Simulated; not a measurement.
# Nb: single-point calculation

Nb (Im-3m, 2 atoms in the cell), computed with DFT, PBEsol, PAW with the program's default frozen-core files, scalar-relativistic, no spin polarisation.

It belongs to a series of runs on one base structure; here: bulk in the slab's orientation, PAW files. Figures and captions count atoms from 1; the log counts them from 0 in places.

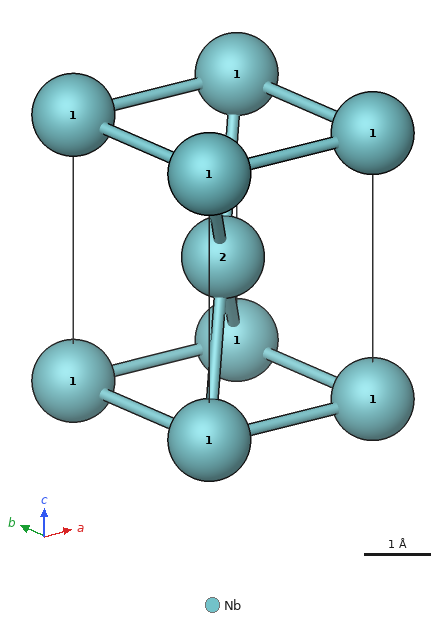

*The input geometry (ball-and-stick view of the cell of the calculation, seen at an oblique angle; atoms are numbered from 1 in the order of the input).*

Near neighbours in the crystal (not all of them lie inside the picture): Nb has 8 Nb at 2.83 Å.

Summary

| quantity | value |
| --- | --- |
| outcome | converged |
| space group (tolerance 0.01 Å) | Im-3m (229) |
| electrons treated | 26 |
| free energy | −8990.9610 eV |
| Fermi energy | 18.198 eV |
| pressure | −0.18 GPa |
| largest force (length of the vector) | under 0.001 eV/Å |
| hardware | 2 threads of Arm Neoverse V2, 24 GiB of memory available, shared host |
| wall time | 2.8 s (CPU time 5.3 s) |
| peak memory | 0.36 GiB |

Input file
```yaml
crystal:
  lattice:
    - [-1.6367665204, 1.6367665204, 1.6367665204]
    - [1.6367665204, -1.6367665204, 1.6367665204]
    - [3.2735330409, 3.2735330409, 0.0]
  atoms:
    - { symbol: Nb, position: [0.0, 0.0, 0.0] }
    - { symbol: Nb, position: [0.5, 0.5, 0.5] }
kpoints:
  mp_grid: { grid: [12, 12, 7] }
scf:
  occupations: { method: fermi_dirac, width: 0.1 }
hamiltonian:
  xc: pbesol
  pseudopotentials: { kind: paw }
output:
  forces: true
  stress: true
  eigenvalues: true
  write_density: true
  write_potential: true
  elf: true
  volumetric_format: npy
```

Run as:
```bash
dft run input.yaml --threads 2 --pin off --max-ram 4096MiB --backend cpu --events-out ev --progress --plain --runs-dir out
```

What the program printed
```
Engine: dft, aarch64-unknown-linux-gnu
Pseudopotentials: kind: paw
Pseudopotential: Nb, paw, valence charge 13, recommended cutoff 420 eV (normal), Nb.paw
Functional definition: PBEsol
  exchange = pbesol_x
  correlation = pbesol_c
Crystal: 2 atoms, lattice volume = 35.079 Å³
Basis set: ecut = 420 eV, 661 PW (Γ), exchange–correlation on 40×40×64 points (8 copies of the dense FFT grid, shifted against one another)
Bands: 17, of which v1, the nominal top of the filled ones, is band 13 counted from 1 (12 counted from 0)
Symmetry: 16 space group operations
Space group: Im-3m (ITA 229), of the structure as read, at distance tolerance 3.3e-5 Å
k-points: 172 of 1008
Non-local potential: Nb, projectors of the file, l = 0: 3, l = 1: 2, l = 2: 2, l = 3: 1
PAW form: soft (Blöchl's): semilocal exchange-correlation on the pseudo side does not see the compensation charge
PAW frozen core: Nb, regenerated for the run's functional, and the local potential with it (the file was generated under x = pbe(κ = 0.804, μ = 0.2195149727645171), c = pbe(β = 0.06672455060314922))
PAW one-centre angular grid: Nb, 590 points (default); XC on 64 Gauss nodes
Initial density: superposition of atomic densities (neutral atoms: chi_scale 0, normalization atom), corrected by the library's trained network
Initial wavefunctions: pseudopotential atomic-orbital guess
Functional: x = pbesol(κ = 0.804, μ = 0.12345679012345678), c = pbesol(β = 0.046)
SCF iter   1: F=—  HF=-8990.964769 eV  |F-HF|=—  |Δ(HF+E_count)|=         —  Δρ=5.99e-3  dr2=1.06e-2  ethr=1.77e-3  ⟨swp⟩=5.1  Hψ=12692  notcnv=0
preconditioner: auto → none  [metal: Δε(μ)=0.007 eV  Ē_g=4.376 eV  σ=0.100 eV  W_gap=0.02  n_scr=6 (ndim 8)  ℏωp=19.8 eV  f_vac=0.000  D(μ)=2.71/eV (n_scr^D=30)  sad-step TF]
SCF iter   2: F=—  HF=-8990.962040 eV  |F-HF|=—  |Δ(HF+E_count)|=   2.73e-3  Δρ=3.27e-3  dr2=3.09e-3  ethr=4.07e-5  ⟨swp⟩=1.7  Hψ=4974  notcnv=0
SCF iter   3: F=—  HF=-8990.960981 eV  |F-HF|=—  |Δ(HF+E_count)|=   1.06e-3  Δρ=2.78e-4  dr2=2.86e-5  ethr=1.19e-5  ⟨swp⟩=2.1  Hψ=3959  notcnv=0
SCF iter   4: F=—  HF=-8990.960979 eV  |F-HF|=—  |Δ(HF+E_count)|=   2.25e-6  Δρ=5.31e-5  dr2=4.11e-7  ethr=1.10e-7  ⟨swp⟩=2.2  Hψ=5057  notcnv=0
iter 5 did not close the SCF: its close was put off for the readings that it lacked (scf_convergence_deferred on its scf_iter line)
SCF iter   5: F=-8990.960979 eV  HF=-8990.960979 eV  |F-HF|=3.01e-8  |Δ(HF+E_count)|=   1.12e-7  Δρ=1.26e-5  dr2=4.24e-8  ethr=1.58e-9  ⟨swp⟩=2.4  Hψ=4581  notcnv=0
SCF iter   6: F=-8990.960979 eV  HF=-8990.960979 eV  |F-HF|=2.96e-9  |Δ(HF+E_count)|=   1.42e-8  Δρ=4.01e-6  dr2=3.89e-9  ethr=1.63e-10  ⟨swp⟩=4.3  Hψ=15537  notcnv=0
SCF 1 converged in 6 iterations: F = -8990.960979 eV  dr2 = 3.89e-9
  greatest PAW one-centre occupation: 0.998 electrons in one spin orbital (limit 2), on the Nb atom at site 1 (counted from 0), in its partial waves of l = 0
SCF converged after 6 iterations
Free energy (F): -8990.960979 eV
Harris-Foulkes:  -8990.960979 eV  (|F-HF|=2.96e-9)
Internal energy: -8990.870706 eV  (E = F + TS)
E sigma→0 (E₀):  -8990.915842 eV
Entropy (-TS):   -0.090273 eV (-45.136 meV/atom)
Fermi energy:    18.198399 eV
--- Per-component energies (eV) ---
  E_band       = -122.415712
  E_kinetic    = 792.144449
  E_local      = -1358.307671  (includes V_loc(G=0)·N_el)
  E_nonlocal   = 243.677067
  E_hartree    = 422.116387
  E_xc         = -349.692412
  E_vxc        = -425.984330  (∫ρ·V_xc dr)
  E_paw        = -6035.784675  (= ΣΔE_a)
  E_vpaw       = -218.175675  (= ΣTr[D̂ρ^β])
  E_aug_tail   = 0.000012  (compensation charges beyond the density's cutoff)
  E_ewald      = -2705.401281
  E_core_change = 0.377418  (= ΣΔE_core)
  E_smearing   = -0.090273  (= −TS)
  E_closure    = 0.000000  (closes the sum)
  Σ components = -8990.960979   (vs F -8990.960979, Δ=0.00e0)
--- Forces (eV/Å), atoms counted from 1 ---
  atom   1  Nb     0.00000000     0.00000000     0.00000000
  atom   2  Nb     0.00000000     0.00000000     0.00000000
  max |Σ_I F_I| component: 7.49e-30 eV/Å
--- Stress (GPa, compression-positive) ---
       -0.091294      -0.046267       0.000000
       -0.046267      -0.091294      -0.000000
        0.000000      -0.000000      -0.369622
  P = ⅓ Tr σ = -0.1841 GPa (-1.841 kbar)
--- Band table (eV; the first three rows and the last of 172) ---
  k-point 0: bands = ["-36.0149", "-35.7376", "-12.7765", "-11.7534", "-11.2992", "-11.2884", "-11.2864", "-11.2837", "12.2091", "14.3479", "16.4484", "18.5457", "18.5487", "18.5514", "20.6163", "21.5463", "21.5467"]
  k-point 1: bands = ["-36.0015", "-35.7517", "-12.7081", "-11.7312", "-11.3683", "-11.3106", "-11.2984", "-11.2844", "12.4262", "14.4163", "16.5312", "18.4162", "18.5149", "18.7553", "20.0430", "21.3403", "21.5468"]
  k-point 2: bands = ["-35.9638", "-35.7910", "-12.5138", "-11.6685", "-11.5882", "-11.3775", "-11.2961", "-11.2865", "13.0251", "14.5385", "16.7718", "18.0617", "18.3598", "18.9843", "19.3711", "21.0003", "21.4675"]
  k-point 171: bands = ["-35.6637", "-35.6208", "-12.5922", "-12.4867", "-12.0942", "-11.9726", "-11.9298", "-11.7081", "15.2025", "15.3110", "15.8161", "16.9140", "18.3677", "19.7542", "19.8440", "20.3667", "24.3194"]
```

File rho_z.tsv
```
# z_ang	rho[e/angstrom^3]
# format = dft-planar-average/11
# lattice	-1.636766520	1.636766520	1.636766520
# lattice	1.636766520	-1.636766520	1.636766520
# lattice	3.273533041	3.273533041	0.000000000
# sites	2
# site	41	0.000000000	0.000000000	0.000000000
# site	41	1.636766520	1.636766520	1.636766520
0.000000	1.312040e0
0.144671	1.273411e0
0.289342	1.146101e0
0.434013	9.315830e-1
0.578684	6.835844e-1
0.723355	4.758207e-1
0.868027	3.454724e-1
1.012698	2.839017e-1
1.157369	2.670764e-1
1.302040	2.839017e-1
1.446711	3.454724e-1
1.591382	4.758207e-1
1.736053	6.835844e-1
1.880724	9.315830e-1
2.025395	1.146101e0
2.170066	1.273411e0
2.314737	1.312040e0
2.459408	1.273411e0
2.604080	1.146101e0
2.748751	9.315830e-1
2.893422	6.835844e-1
3.038093	4.758207e-1
3.182764	3.454724e-1
3.327435	2.839017e-1
3.472106	2.670764e-1
3.616777	2.839017e-1
3.761448	3.454724e-1
3.906119	4.758207e-1
4.050790	6.835844e-1
4.195462	9.315830e-1
4.340133	1.146101e0
4.484804	1.273411e0
```

File v_z.tsv
```
# z_ang	v_es[eV]	v_tot[eV]
# format = dft-planar-average/11
# xc	pbesol
# density_cutoff_ev	1680
# datasets	Nb=:simpson_from_first_knot:soft:shift=-741135
# lattice	-1.636766520	1.636766520	1.636766520
# lattice	1.636766520	-1.636766520	1.636766520
# lattice	3.273533041	3.273533041	0.000000000
# sites	2
# site	41	0.000000000	0.000000000	0.000000000
# site	41	1.636766520	1.636766520	1.636766520
0.000000	-3.734301e0	-1.865863e1
0.144671	-2.869334e0	-1.764631e1
0.289342	-4.211220e-1	-1.474772e1
0.434013	3.202217e0	-1.039800e1
0.578684	7.393260e0	-5.307456e0
0.723355	1.140914e1	-3.891150e-1
0.868027	1.454305e1	3.475181e0
1.012698	1.638399e1	5.740871e0
1.157369	1.695209e1	6.429639e0
1.302040	1.638399e1	5.740871e0
1.446711	1.454305e1	3.475181e0
1.591382	1.140914e1	-3.891150e-1
1.736053	7.393260e0	-5.307456e0
1.880724	3.202217e0	-1.039800e1
2.025395	-4.211220e-1	-1.474772e1
2.170066	-2.869334e0	-1.764631e1
2.314737	-3.734301e0	-1.865863e1
2.459408	-2.869334e0	-1.764631e1
2.604080	-4.211220e-1	-1.474772e1
2.748751	3.202217e0	-1.039800e1
2.893422	7.393260e0	-5.307456e0
3.038093	1.140914e1	-3.891150e-1
3.182764	1.454305e1	3.475181e0
3.327435	1.638399e1	5.740871e0
3.472106	1.695209e1	6.429639e0
3.616777	1.638399e1	5.740871e0
3.761448	1.454305e1	3.475181e0
3.906119	1.140914e1	-3.891150e-1
4.050790	7.393260e0	-5.307456e0
4.195462	3.202217e0	-1.039800e1
4.340133	-4.211220e-1	-1.474772e1
4.484804	-2.869334e0	-1.764631e1
```

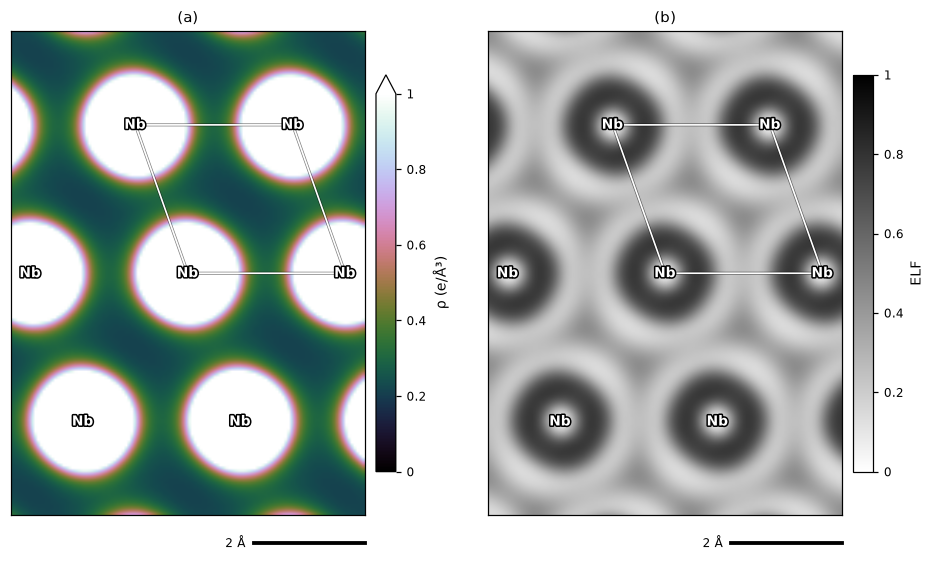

*(a) valence charge density (pseudo); (b) electron localisation function on the (001) plane of the calculation cell.*

Atoms in the plane: Nb. Nb–Nb (2.83 Å): ρ is about 0.3 e/Å³ halfway; the ELF is about 0.25 at the midpoint; no localised pair between them. Away from the nuclei the density in this plane falls to 0.21 e/Å³ at its lowest. The strong features right at Nb lie inside the PAW spheres (semicore, d or f shells) and say nothing about bonding. The plotted fields are those of the smooth pseudo-waves, so they aren't physical inside the PAW spheres.

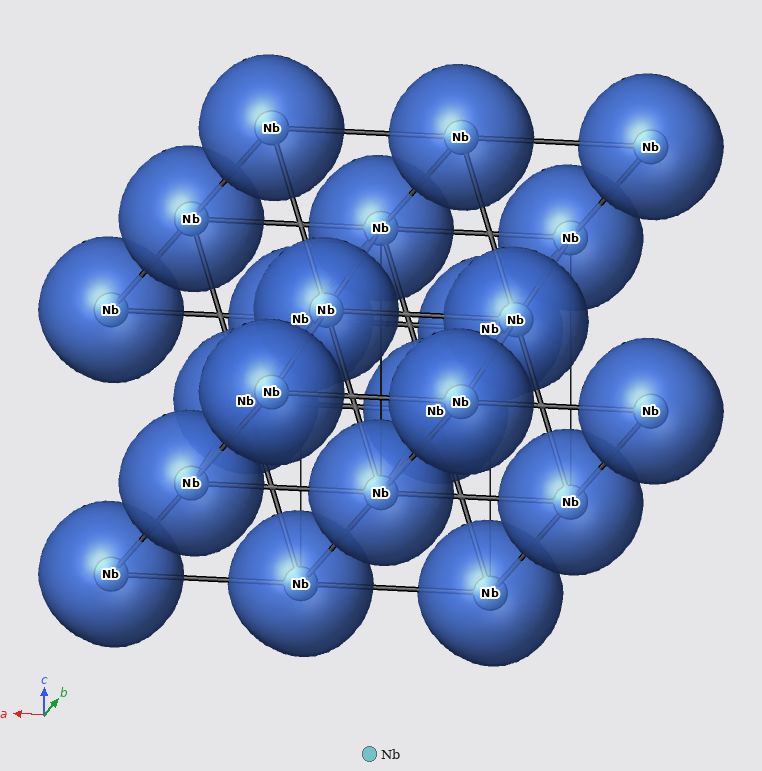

*Isosurface of the valence electron density at 0.5 e/Å³ (blue), seen at an oblique angle. Sticks mark near contacts. The outline is the calculation cell.*

At this value the density breaks into separate islands; it holds about 75 % of the electrons treated as valence (semicore included). It is pinched off along the Nb–Nb (2.83 Å) contacts. On the grid the lowest density along these lines, outside the cores, is 0.3 e/Å³ (Nb–Nb, 2.83 Å).

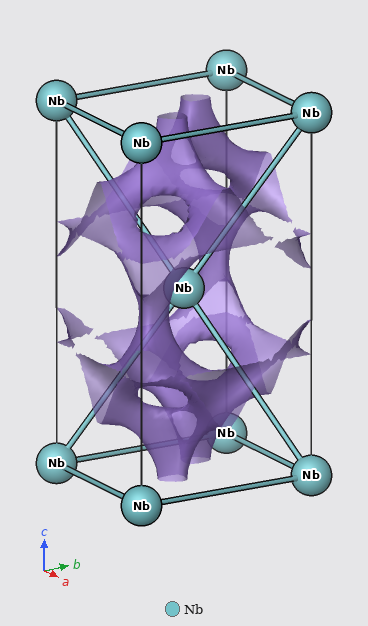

*Isosurface of the ELF at 0.4 (purple), seen slightly off an axis. Only the valence region is drawn (cores and ρ < 0.01 e/Å³ removed). Sticks mark near contacts. The outline is the calculation cell.*

Along the contacts the grid gives the following. Nb–Nb (2.83 Å): the ELF is about 0.25 at the midpoint (no shared electron pair).
